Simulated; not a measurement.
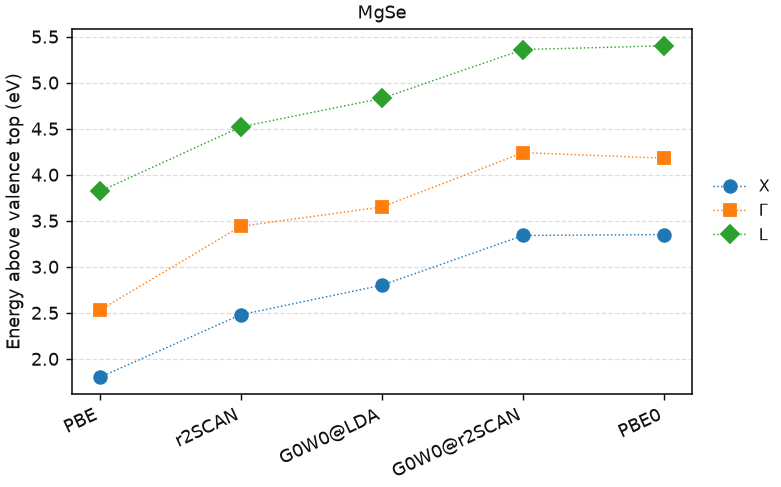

Lowest conduction level at each named k point, counted from the valence-band top at Γ, by several methods on one cell of rocksalt MgSe, space group Fm-3m (No. 225), 2 atoms in the primitive cell, relaxed with r2SCAN; cubic a = 5.473 Å. All runs are without spin-orbit coupling and carry no moments.

Question: Does G0W0@r2SCAN shift these levels rigidly from r2SCAN?

Answer: The shifts are +0.86 eV at X, +0.80 eV at Γ and +0.84 eV at L: a spread of 0.06 eV on a mean of 0.83 eV, so one shift describes them well.

Question: How do the methods rank at X?

Answer: From low to high: PBE 1.80, r2SCAN 2.48, G0W0@LDA 2.80, G0W0@r2SCAN 3.34, PBE0 3.35 eV. Too close to rank are G0W0@r2SCAN against PBE0 (different cutoffs).

Question: Do the methods agree on which of these conduction levels is lowest?

Answer: Yes: all put it at X.

| method | program | X (eV) | Γ (eV) | L (eV) |
| --- | --- | --- | --- | --- |
| PBE | unnamed code | 1.80 | 2.53 | 3.82 |
| r2SCAN | unnamed code | 2.48 | 3.44 | 4.52 |
| G0W0@LDA | unnamed code | 2.80 | 3.65 | 4.83 |
| G0W0@r2SCAN | unnamed code | 3.34 | 4.24 | 5.36 |
| PBE0 | unnamed code | 3.35 | 4.18 | 5.40 |

Settings. PBE: built-in PAW set, 8×8×8 k mesh, 420 eV cutoff, Fermi-Dirac smearing of 0.02 eV. r2SCAN: built-in PAW set, 8×8×8 k mesh, 500 eV cutoff, fixed occupations. G0W0@LDA: LDA, built-in PAW set, 4×4×4 k mesh, 420 eV cutoff, fixed occupations, G0W0 with empty bands 154, screening cutoff 140 eV and frequency treatment contour deformation. G0W0@r2SCAN: r2SCAN, built-in PAW set, 6×6×6 k mesh, 500 eV cutoff, fixed occupations, G0W0 with empty bands 224, screening cutoff 180 eV and frequency treatment contour deformation. PBE0: built-in PAW set, 6×6×6 k mesh, 420 eV cutoff, fixed occupations.

These are five of the 9 methods that were run on this cell. Spin-orbit coupling is left out, which matters for Se. r2SCAN, G0W0@LDA, G0W0@r2SCAN and PBE0: the PAW data sets were made with another functional. LDA, GGA and most meta-GGA functionals understate gaps. G0W0@LDA: the k mesh is coarse, so the values aren't converged. G0W0@r2SCAN: the k mesh is thin for GW. PBE0: the k mesh is thin for exact exchange. The GW runs differ in bands or cutoffs. The GW values are at finite bands, cutoffs and mesh, short of the basis limit.

Timing: 5 timed runs behind this (inputs of 2 atoms) took 1.5 to 49 s of wall time each (median 12 s), on 1 to 2 threads of various AMD EPYC, Arm Neoverse and Intel Xeon processors (where recorded), plus one NVIDIA H100 GPU for one of the runs. Of these: PBE single point, 1.5 s on 2 threads; r2SCAN single point, 3 s on 2 threads; PBE0 single point, 49 s on 2 threads. Launch command of the longest: `dft run input.yaml --threads 2 --pin off --max-ram 2211MiB --backend cpu --events-out ev --progress --plain --runs-dir out`. Each time covers all that its run computed. Some hosts were shared, so the times are rough. The program was a development build.
